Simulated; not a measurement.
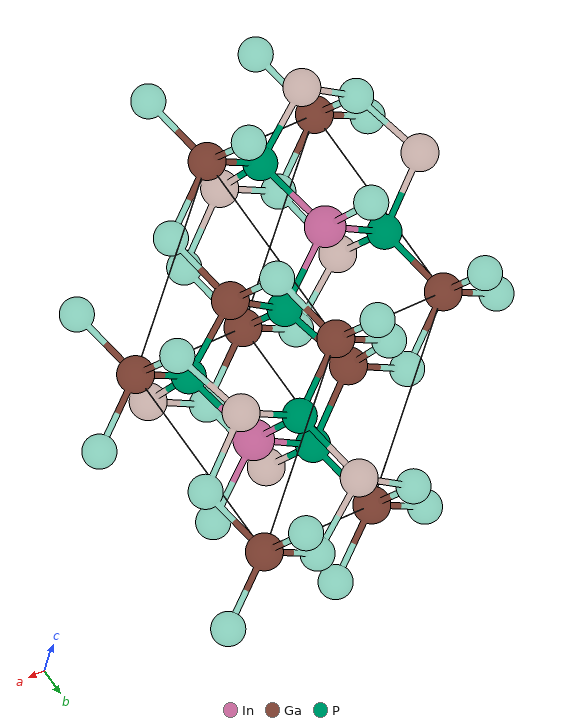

The figure gives a ball-and-stick picture of the atoms, viewed slightly off an axis. Lines trace the edges of the simulation cell. Atoms outside the box are added where they are bonded to one inside, in fainter colours.

Here is the input:
```yaml
crystal:
  lattice:
    - [-2.810222047, 2.810222047, 5.6101075972]
    - [2.810222047, -2.810222047, 5.6101075972]
    - [2.810222047, 2.810222047, -5.6101075972]
  atoms:
    - { symbol: In, position: [0.5, 0.5, 0.0] }
    - { symbol: Ga, position: [0.75, 0.25, 0.5] }
    - { symbol: Ga, position: [0.0, 0.0, 0.0] }
    - { symbol: Ga, position: [0.25, 0.75, 0.5] }
    - { symbol: P, position: [0.1067296833, 0.6329642134, 0.0] }
    - { symbol: P, position: [0.3670357866, 0.3670357866, 0.4737654699] }
    - { symbol: P, position: [0.6329642134, 0.1067296833, 0.0] }
    - { symbol: P, position: [0.8932703167, 0.8932703167, 0.5262345301] }
basis:
  ecutwfc: 420
kpoints:
  mp_grid: { grid: [8, 8, 8] }
  band_path:
    path:
      - [[0.0, 0.0, 0.0], [0.0, 0.0, 0.5], [0.25, 0.25, 0.25], [0.0, 0.5, 0.0], [0.0, 0.0, 0.0], [0.5, 0.5, -0.5], [0.31273052, 0.68726948, -0.31273052]]
      - [[-0.31273052, 0.31273052, 0.31273052], [0.0, 0.0, 0.0]]
      - [[0.0, 0.0, 0.5], [-0.12546104, 0.12546104, 0.5]]
      - [[0.5, 0.5, -0.12546104], [0.5, 0.5, -0.5]]
    npoints: 14
hamiltonian:
  xc: pbe
scf:
  occupations: { method: gaussian, width: 0.02 }
  n_extra_bands: 20
output:
  forces: true
  stress: true
  eigenvalues: true
  populations: true
  dos: { projected: true, de: 0.02, nscf_kmesh: { grid: [12, 12, 12] } }
  bader: true
```
Run as:
```sh
dft run input.yaml --threads 1 --pin off --max-ram 2560MiB --backend cpu --events-out ev --progress --plain --runs-dir out
```

Results below were computed with DFT PBE, scalar-relativistic, plane waves, PAW; the settings were a cutoff energy of 420 eV, k-grid 8×8×8, Gaussian smearing of 0.02 eV, no spin polarisation.

Q: Predict the Bader charges.

A: In +0.87 e; Ga +0.84 e; P -0.85 e.

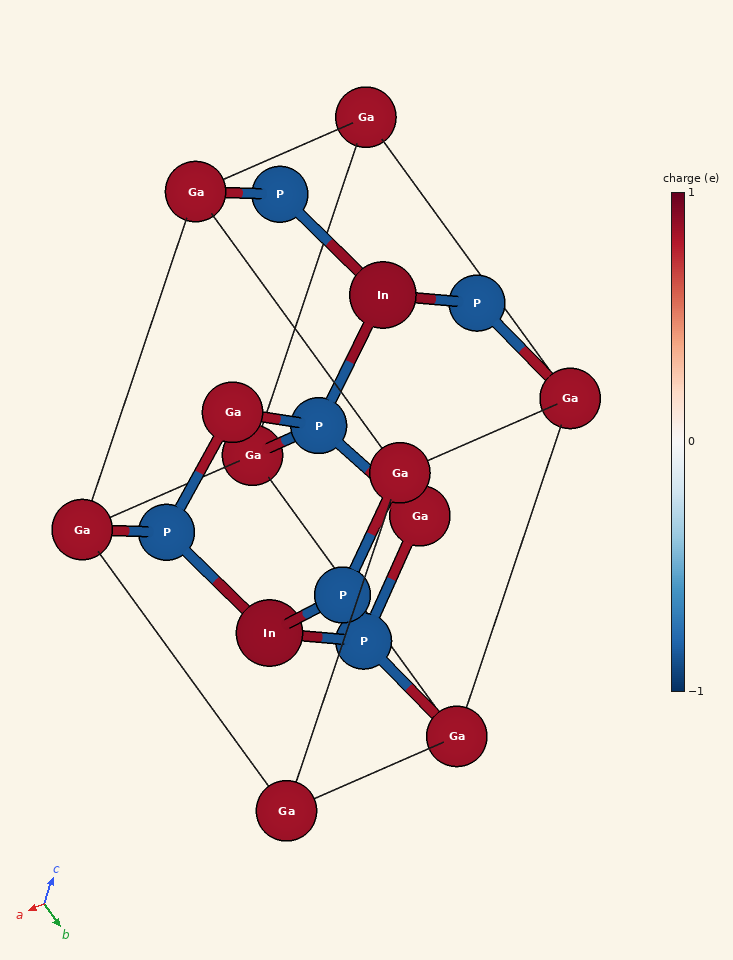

The atoms coloured by those charges.

The model was built from a structure type filled with these elements by a generator (whether the compound takes this form wasn't checked). Earlier steps of the study, as a rule a relaxation of our own, may have changed the cell and positions, so they can lie some per cent off the listed ones. It was run through an electronic-structure code as a DFT input.

The PBE single point behind this (8 atoms in its input) took 11 min (wall time) on one thread of Intel Xeon at 2.5 GHz (Skylake/Cascade Lake), with a peak memory of 1.2 GiB. The host was shared, and the program was a development build.
